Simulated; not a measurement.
Geometry relaxation, with input and output: K4Yb4S7 (part 5 of 5)

Continued. System: K4Yb4S7 (defect cell, 15 atoms in the cell). Method: DFT PBEsol+U, scalar-relativistic, plane waves, PAW, Ueff = 3 eV on Yb f, spin-polarised; cutoff 420 eV, 3×3×3 k-mesh, Gaussian smearing of 0.05 eV, collinear spins. It belongs to a series of runs on one base structure; here: V_S, charge +0, atoms relaxed at the host's cell.

Geometry of the input (Å; fractional positions):
```
3.9842  6.9009  0.0000
7.9685  0.0000  0.0000
3.9842  2.3003  -7.1690
K  0.5000  0.5000  0.5000
K  0.4981  -0.0000  0.5005
K  0.0012  0.5081  0.4941
K  0.0005  -0.0010  0.4971
Yb 0.0000  0.0000  0.0000
Yb -0.0032  0.5039  -0.0003
Yb 0.4996  0.0020  -0.0025
Yb 0.5009  0.4923  0.0016
S  0.2682  0.7678  0.2111
S  0.7677  0.2683  0.2112
S  0.7600  0.7600  0.2052
S  0.7399  0.7401  0.7949
S  0.7319  0.2324  0.7886
S  0.2323  0.7321  0.7887
S  0.2400  0.2400  0.7948
```

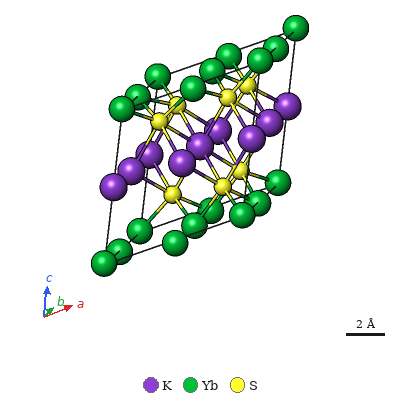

*The geometry at step 3 of the log (ball-and-stick view of the cell of the calculation, seen slightly off an axis).*

### Output, continued
```
  k-point 1 ↑: bands = ["-44.2079", "-43.9445", "-43.9267", "-43.9234", "-22.7851", "-22.7640", "-22.7563", "-22.0251", "-16.4208", "-16.3977", "-16.3890", "-16.3478", "-16.2760", "-16.2503", "-16.2455", "-16.2331", "-16.2157", "-16.1430", "-16.1186", "-16.1049", "-6.7505", "-6.5433", "-6.5389", "-6.5172", "-6.4104", "-6.4021", "-6.3048", "-6.2882", "-6.2811", "-5.7218", "-5.7112", "-5.7084", "-4.7728", "-4.4719", "-4.2336", "-4.2227", "-4.0391", "-4.0062", "-3.9930", "3.3547", "3.4218", "3.4255", "3.6986", "4.0736", "4.3824", "4.4518", "4.4528", "4.6125", "4.6218", "4.6613", "4.6768", "4.7430", "4.7481", "4.7704", "4.8009", "4.8137", "4.8762", "4.9188", "4.9455", "5.0532", "5.0632", "5.0816", "5.0999", "5.1088", "5.1660", "5.2425", "5.2591", "5.3040", "5.3255", "5.3552", "5.3787", "5.3930", "5.4028", "5.4113", "5.4266", "5.4512", "5.4725", "5.4808", "5.4862", "5.5588", "5.6694", "5.6815", "5.8627", "5.8718", "5.8772", "5.9441", "6.4314", "6.4512", "8.2114", "9.1972", "9.5779", "9.5851", "10.4530", "10.9033", "10.9047", "10.9678", "11.2625", "11.2645", "11.3671", "11.7980", "11.8032", "11.9394", "12.3800", "12.4356", "12.4387", "13.0000"]
  k-point 2 ↑: bands = ["-44.2079", "-43.9445", "-43.9265", "-43.9237", "-22.7826", "-22.7638", "-22.7588", "-22.0252", "-16.4057", "-16.3871", "-16.3731", "-16.3409", "-16.2743", "-16.2515", "-16.2481", "-16.2373", "-16.2214", "-16.1662", "-16.1283", "-16.1123", "-6.7037", "-6.5207", "-6.4823", "-6.4606", "-6.4259", "-6.4108", "-6.3497", "-6.3393", "-6.2905", "-5.7509", "-5.7184", "-5.7138", "-4.7709", "-4.4773", "-4.2390", "-4.2267", "-4.1021", "-3.9946", "-3.9567", "3.5142", "3.5715", "3.6252", "3.7149", "4.1009", "4.3198", "4.4331", "4.4485", "4.5127", "4.6254", "4.6530", "4.6686", "4.6888", "4.7421", "4.7537", "4.7693", "4.8254", "4.8638", "4.8869", "4.9402", "4.9801", "5.0484", "5.0601", "5.0841", "5.1057", "5.1170", "5.1833", "5.2810", "5.2979", "5.3549", "5.3649", "5.3812", "5.3977", "5.4055", "5.4188", "5.4401", "5.4561", "5.4908", "5.4979", "5.5549", "5.5653", "5.6317", "5.6403", "5.7254", "5.7549", "5.9511", "6.0034", "6.2117", "6.3024", "8.3113", "9.4391", "9.5770", "9.7207", "10.4217", "10.6744", "10.9094", "10.9203", "11.2870", "11.3742", "11.6450", "11.7373", "11.8750", "12.0356", "12.3579", "12.4560", "12.5335", "12.6860"]
  k-point 13 ↓: bands = ["-43.9772", "-43.7714", "-43.7562", "-43.7534", "-22.7803", "-22.7660", "-22.7583", "-22.0236", "-16.2726", "-16.2302", "-16.2245", "-16.1932", "-16.1659", "-16.1508", "-16.1311", "-16.1086", "-16.0861", "-16.0457", "-16.0181", "-16.0018", "-6.6695", "-6.5290", "-6.4625", "-6.4290", "-6.4247", "-6.4084", "-6.3692", "-6.3637", "-6.3224", "-5.7447", "-5.7426", "-5.7208", "-4.6468", "-4.3377", "-4.2892", "-4.1778", "-4.0448", "-4.0348", "-4.0068", "3.7802", "3.8190", "3.8853", "4.0410", "4.2083", "4.2574", "4.3865", "4.4287", "4.5867", "4.7602", "4.8247", "4.8592", "4.9298", "4.9528", "4.9749", "5.0572", "5.1085", "5.1862", "5.2148", "5.2235", "5.2432", "5.2628", "5.3123", "5.3512", "5.4709", "5.5528", "5.5785", "5.5921", "5.6074", "5.6303", "5.6431", "5.6674", "5.6775", "5.6867", "5.7282", "5.7483", "5.7732", "5.7879", "5.8215", "5.8635", "5.8958", "5.9107", "5.9663", "6.1562", "6.2179", "6.9171", "6.9468", "6.9659", "7.0282", "8.5269", "9.5751", "9.8926", "10.2844", "10.4158", "10.6533", "10.7351", "11.0299", "11.1076", "11.1756", "11.5819", "11.8184", "12.0823", "12.1763", "12.3576", "12.4900", "12.5320", "12.6584"]
Occupation matrices written to [file]
--- Relaxed structure (5 steps of the walk, 5 accepted, 0 SCFs on fresh bases) ---
  F+E_penalty+E_count = -66987.32432437 eV   max|allowed force component| = 2.562e-2 eV/Å
  atoms:
    - { symbol: K, position: [0.4975429616336502, 0.4986268795468256, 0.5062398798402673] }
    - { symbol: K, position: [0.5000360938564943, -0.0012143658587029094, 0.503482350529515] }
    - { symbol: K, position: [-0.0015784433325047587, 0.5002034302434001, 0.5032779549430165] }
    - { symbol: K, position: [-0.0015712733057668682, -0.0011553934702179802, 0.5034395404289868] }
    - { symbol: Yb, position: [-0.0031082582108906062, -0.0023154669506953505, 0.008685981646720731] }
    - { symbol: Yb, position: [-0.019191280343486668, 0.5190705331772987, -0.01794891410019425] }
    - { symbol: Yb, position: [0.5185465136985685, -0.01855070906636329, -0.01801232500033833] }
    - { symbol: Yb, position: [0.5185410879326601, 0.5189300400203933, -0.01805502443841978] }
    - { symbol: S, position: [0.26881727913376147, 0.7612962525108449, 0.2094939122289983] }
    - { symbol: S, position: [0.7614445528340394, 0.26976287445858094, 0.20894814510382795] }
    - { symbol: S, position: [0.7613860644795275, 0.7608763978301678, 0.2089791937606703] }
    - { symbol: S, position: [0.7436695086036422, 0.7438409950434492, 0.7695731709143634] }
    - { symbol: S, position: [0.7263959716398121, 0.2348250388419471, 0.8048138122126276] }
    - { symbol: S, position: [0.23313072937940055, 0.7272794260859858, 0.8059872410751501] }
    - { symbol: S, position: [0.2331159040010924, 0.23452608198708613, 0.8060861992548091] }
--- Löwdin populations: 15 sites ---
  site symbol       q [e]    m [muB]
     0      K      8.2271     0.0008
     1      K      8.2094    -0.0002
     2      K      8.2094    -0.0002
     3      K      8.2095    -0.0002
     4     Yb     23.8615     0.5269
     5     Yb     23.8293     0.3987
     6     Yb     23.8248     0.3943
     7     Yb     23.8247     0.3941
     8      S      6.5028     0.0412
     9      S      6.4970     0.0472
    10      S      6.4971     0.0472
    11      S      6.4137     0.0076
    12      S      6.4613     0.0401
    13      S      6.4549     0.0473
    14      S      6.4547     0.0473
  spilling = 0.003004 (of n_electrons = 174.000000)
--- Occupation matrices: 4 shells (run DFT+U table (all-electron-ortho-atomic); ε = 8.10e-3) ---
  Yb4 f_4F: site group C1 (1)
  Yb4 f_4F up     Tr n = 6.9903  λ = 0.998 0.998 0.998 0.999 0.999 0.999 0.999  [7× z3 0.14 (T1u 0.43) A(1.00)]
  Yb4 f_4F dn     Tr n = 6.4582  λ = 0.471 0.995 0.997 0.998 0.999 0.999 0.999  [y(3x2-y2) 0.45 (T1u 0.97) A(1.00) | 6× xz2 0.17 (T2u 0.50) A(1.00)]
  Yb5 f_4F: site group C1 (1)
  Yb5 f_4F up     Tr n = 6.9881  λ = 0.997 0.998 0.998 0.999 0.999 0.999 0.999  [7× z3 0.14 A(1.00)]
  Yb5 f_4F dn     Tr n = 6.5846  λ = 0.598 0.996 0.996 0.998 0.999 0.999 0.999  [xyz 0.94 A(1.00) | 6× z3 0.17 A(1.00)]
  Yb6 f_4F: site group C1 (1)
  Yb6 f_4F up     Tr n = 6.9881  λ = 0.997 0.998 0.998 0.999 0.999 0.999 0.999  [7× z3 0.14 A(1.00)]
  Yb6 f_4F dn     Tr n = 6.5919  λ = 0.605 0.996 0.996 0.998 0.999 0.999 0.999  [z(x2-y2) 0.55 A(1.00) | 6× x(x2-3y2) 0.17 A(1.00)]
  Yb7 f_4F: site group C1 (1)
  Yb7 f_4F up     Tr n = 6.9881  λ = 0.997 0.998 0.998 0.999 0.999 0.999 0.999  [7× z3 0.14 A(1.00)]
  Yb7 f_4F dn     Tr n = 6.5921  λ = 0.605 0.996 0.996 0.998 0.999 0.999 0.999  [z(x2-y2) 0.55 A(1.00) | 6× x(x2-3y2) 0.17 A(1.00)]
  Tr n, λ and their labels are of the run-group-symmetrised matrices; stabiliser: 1 of 2 elements of G0×{1,Θ} (closed), max defect 1.2e-15 at τ = 1.7e-3
```

### File populations.tsv
```
# site	symbol	l	j	q_up	q_dn
# orbitals = lowdin
# n_electrons = 174.000000
# spilling = 0.003004
# projection_atom_K: [Ne] 3s2 3p6 4s1
# projection_atom_Yb: [Kr 4d10] 4f14 5s2 5p6 5d0 6s2
# projection_atom_S: [Ne] 3s2 3p4
0	K	0_3S	-	0.988056	0.988043
0	K	0_4S	-	0.136366	0.135920
0	K	1_3P	-	2.989564	2.989174
1	K	0_3S	-	0.987580	0.987565
1	K	0_4S	-	0.128776	0.129032
1	K	1_3P	-	2.988238	2.988168
2	K	0_3S	-	0.987593	0.987575
2	K	0_4S	-	0.128774	0.129073
2	K	1_3P	-	2.988247	2.988178
3	K	0_3S	-	0.987592	0.987574
3	K	0_4S	-	0.128786	0.129086
3	K	1_3P	-	2.988247	2.988177
4	Yb	0_5S	-	0.984737	0.984919
4	Yb	0_6S	-	0.220886	0.220698
4	Yb	1_5P	-	2.994292	2.993740
4	Yb	2_5D	-	1.001697	0.998615
4	Yb	3_4F	-	6.992601	6.469295
5	Yb	0_5S	-	0.984363	0.984486
5	Yb	0_6S	-	0.217003	0.217201
5	Yb	1_5P	-	2.992408	2.992136
5	Yb	2_5D	-	0.928898	0.928381
5	Yb	3_4F	-	6.991361	6.593107
6	Yb	0_5S	-	0.984421	0.984538
6	Yb	0_6S	-	0.217017	0.217027
6	Yb	1_5P	-	2.992424	2.992140
6	Yb	2_5D	-	0.924397	0.921252
6	Yb	3_4F	-	6.991313	6.600315
7	Yb	0_5S	-	0.984424	0.984541
7	Yb	0_6S	-	0.217016	0.217026
7	Yb	1_5P	-	2.992425	2.992141
7	Yb	2_5D	-	0.924235	0.921087
7	Yb	3_4F	-	6.991314	6.600483
8	S	0_3S	-	0.812571	0.811602
8	S	1_3P	-	2.459420	2.419193
9	S	0_3S	-	0.812212	0.811236
9	S	1_3P	-	2.459907	2.413663
10	S	0_3S	-	0.812201	0.811226
10	S	1_3P	-	2.459931	2.413731
11	S	0_3S	-	0.792065	0.792049
11	S	1_3P	-	2.418560	2.410994
12	S	0_3S	-	0.806241	0.805358
12	S	1_3P	-	2.444475	2.405256
13	S	0_3S	-	0.805846	0.805101
13	S	1_3P	-	2.445250	2.398729
14	S	0_3S	-	0.805826	0.805081
14	S	1_3P	-	2.445183	2.398585
```

### Trajectory as extended XYZ (Å, eV, eV/Å), 5 frames, from step=1 to step=5
```
15
Lattice="3.9842 6.9009 0.0000 7.9685 0.0000 0.0000 3.9842 2.3003 -7.1690" Properties=species:S:1:pos:R:3:forces:R:3 step=1 energy=-66986.61065
K     7.9685    4.6006   -3.5845    0.0050  -0.0004  -0.0283
K     3.9783    4.5887   -3.5880    0.0079   0.2899  -0.2738
K     6.0220    1.1448   -3.5421    0.1623  -0.1320  -0.3759
K     1.9748    1.1472   -3.5636   -0.1351  -0.1024  -0.2813
Yb    0.0000    0.0000    0.0000    0.0109   0.0543   0.0149
Yb    4.0016   -0.0229    0.0023   -0.0899  -1.1484   0.9032
Yb    1.9961    3.4420    0.0180   -1.1483   0.6744   0.7586
Yb    5.9249    3.4605   -0.0116    1.4126   0.5917   0.9534
S     8.0282    2.3363   -1.5136   -0.3445  -0.2226   0.1688
S     6.0385    5.7839   -1.5144   -0.3987  -0.1506   0.1202
S     9.9017    5.7168   -1.4710    0.4299   0.1781  -0.1756
S    12.0122    6.9341   -5.6983   -0.3763  -0.2305  -0.2746
S     7.9102    6.8651   -5.6536    0.3733   0.0424  -0.5251
S     9.9015    3.4174   -5.6544    0.1661   0.3231  -0.6439
S     6.0352    3.4844   -5.6981   -0.0752  -0.1672  -0.3406
15
Lattice="3.9842 6.9009 0.0000 7.9685 0.0000 0.0000 3.9842 2.3003 -7.1690" Properties=species:S:1:pos:R:3:forces:R:3 step=2 energy=-66987.22707
K     7.9693    4.6007   -3.5921    0.0006   0.0062  -0.0231
K     3.9791    4.6147   -3.6226    0.0166   0.1004  -0.0632
K     6.0362    1.1327   -3.5844    0.0146  -0.0388  -0.1511
K     1.9580    1.1363   -3.6016   -0.0262  -0.0350  -0.1060
Yb    0.0016    0.0051   -0.0020    0.0064  -0.0216  -0.0711
Yb    3.9936   -0.1427    0.0836   -0.0340   0.0403   0.0666
Yb    1.8790    3.5080    0.0917    0.0041   0.0555   0.0429
Yb    6.0792    3.5283    0.0910    0.1168  -0.0113   0.0975
S     7.9967    2.3141   -1.5033   -0.1500  -0.0034   0.0734
S     6.0020    5.7705   -1.5043   -0.0852  -0.1103   0.0558
S     9.9404    5.7363   -1.4873    0.0947   0.0337  -0.0511
S    11.9694    6.9078   -5.6873   -0.1409  -0.0905   0.7155
S     7.9457    6.8687   -5.7070    0.1564  -0.0135  -0.2019
S     9.9179    3.4469   -5.7151    0.0505   0.1497  -0.2530
S     6.0257    3.4716   -5.7321   -0.0228  -0.0602  -0.1285
15
Lattice="3.9842 6.9009 0.0000 7.9685 0.0000 0.0000 3.9842 2.3003 -7.1690" Properties=species:S:1:pos:R:3:forces:R:3 step=3 energy=-66987.31452
K     7.9717    4.5997   -3.6357    0.0026  -0.0013  -0.0046
K     3.9893    4.5832   -3.5957   -0.0016   0.0554  -0.0416
K     5.9683    1.1572   -3.5911    0.0394  -0.0257  -0.0473
K     2.0094    1.1633   -3.5981   -0.0451  -0.0345  -0.0331
Yb    0.0050   -0.0010   -0.0711   -0.0080  -0.0053   0.0247
Yb    3.9875   -0.1863    0.1302    0.0101   0.1755  -0.0490
Yb    1.8342    3.5414    0.1325    0.1629  -0.0749  -0.0484
Yb    6.1391    3.5430    0.1309   -0.1570  -0.0856  -0.0423
S     7.9704    2.3359   -1.5089    0.0085   0.0144   0.0137
S     6.0146    5.7328   -1.5079    0.0124   0.0094   0.0212
S     9.9295    5.7325   -1.5079   -0.0073  -0.0001   0.0319
S    11.9545    6.9021   -5.5348    0.0063  -0.0012   0.2837
S     7.9726    6.8764   -5.7666   -0.0070  -0.0522  -0.0318
S     9.9444    3.4601   -5.7748   -0.0426   0.0098  -0.0392
S     6.0033    3.4583   -5.7739    0.0264   0.0163  -0.0379
15
Lattice="3.9842 6.9009 0.0000 7.9685 0.0000 0.0000 3.9842 2.3003 -7.1690" Properties=species:S:1:pos:R:3:forces:R:3 step=4 energy=-66987.32432
K     7.9726    4.5980   -3.6293   -0.0010   0.0007   0.0079
K     3.9886    4.6089   -3.6095   -0.0002  -0.0159   0.0109
K     5.9847    1.1468   -3.6080   -0.0124   0.0079   0.0094
K     1.9904    1.1472   -3.6092    0.0138   0.0072   0.0130
Yb    0.0038   -0.0015   -0.0623    0.0008   0.0029   0.0032
Yb    3.9882   -0.1737    0.1287   -0.0008   0.0041  -0.0054
Yb    1.8464    3.5370    0.1291   -0.0021  -0.0033  -0.0051
Yb    6.1291    3.5369    0.1294    0.0032  -0.0016  -0.0056
S     7.9721    2.3370   -1.5019   -0.0008  -0.0014   0.0185
S     6.0159    5.7353   -1.4980   -0.0213  -0.0038   0.0002
S     9.9292    5.7350   -1.4982    0.0203  -0.0029   0.0008
S    11.9564    6.9022   -5.5171   -0.0014  -0.0106  -0.0043
S     7.9719    6.8641   -5.7697    0.0010   0.0054  -0.0256
S     9.9354    3.4628   -5.7782    0.0165   0.0059  -0.0102
S     6.0092    3.4629   -5.7789   -0.0156   0.0053  -0.0077
15
Lattice="3.9842 6.9009 0.0000 7.9685 0.0000 0.0000 3.9842 2.3003 -7.1690" Properties=species:S:1:pos:R:3:forces:R:3 step=5 energy=-66987.32432
K     7.9726    4.5980   -3.6293   -0.0010   0.0007   0.0079
K     3.9886    4.6089   -3.6095   -0.0002  -0.0159   0.0109
K     5.9847    1.1468   -3.6080   -0.0124   0.0079   0.0094
K     1.9904    1.1472   -3.6092    0.0138   0.0072   0.0130
Yb    0.0038   -0.0015   -0.0623    0.0008   0.0028   0.0032
Yb    3.9882   -0.1737    0.1287   -0.0008   0.0041  -0.0054
Yb    1.8464    3.5370    0.1291   -0.0021  -0.0033  -0.0051
Yb    6.1291    3.5369    0.1294    0.0032  -0.0016  -0.0056
S     7.9721    2.3370   -1.5019   -0.0008  -0.0014   0.0185
S     6.0159    5.7353   -1.4980   -0.0213  -0.0039   0.0002
S     9.9292    5.7350   -1.4982    0.0202  -0.0029   0.0007
S    11.9564    6.9022   -5.5171   -0.0014  -0.0106  -0.0044
S     7.9719    6.8641   -5.7697    0.0010   0.0053  -0.0256
S     9.9354    3.4628   -5.7782    0.0164   0.0060  -0.0102
S     6.0092    3.4629   -5.7789   -0.0155   0.0054  -0.0077
```

### Key numbers

```json
{"quantity": "outcome", "value": "converged"}
{"quantity": "electrons treated", "value": "174"}
{"quantity": "free energy", "value": "−66987.3243 eV"}
{"quantity": "Fermi energy", "value": "6.974 eV"}
{"quantity": "gap on the k-point mesh", "value": "none (metallic)"}
{"quantity": "net moment of the cell", "value": "2.00 μB"}
{"quantity": "integrated absolute moment", "value": "2.05 μB"}
{"quantity": "final volume", "value": "394.22 Å³"}
{"quantity": "largest force (length of the vector) at the end", "value": "0.026 eV/Å"}
{"quantity": "hardware", "value": "8 threads of Arm Neoverse V1, 24 GiB of memory available, shared host"}
{"quantity": "wall time", "value": "18 min (CPU time 2.3 h)"}
{"quantity": "peak memory", "value": "4.1 GiB"}
```

The electronic state found may not be the lowest one. DFT+U on an f shell has many self-consistent states, and spin–orbit coupling is left out here.
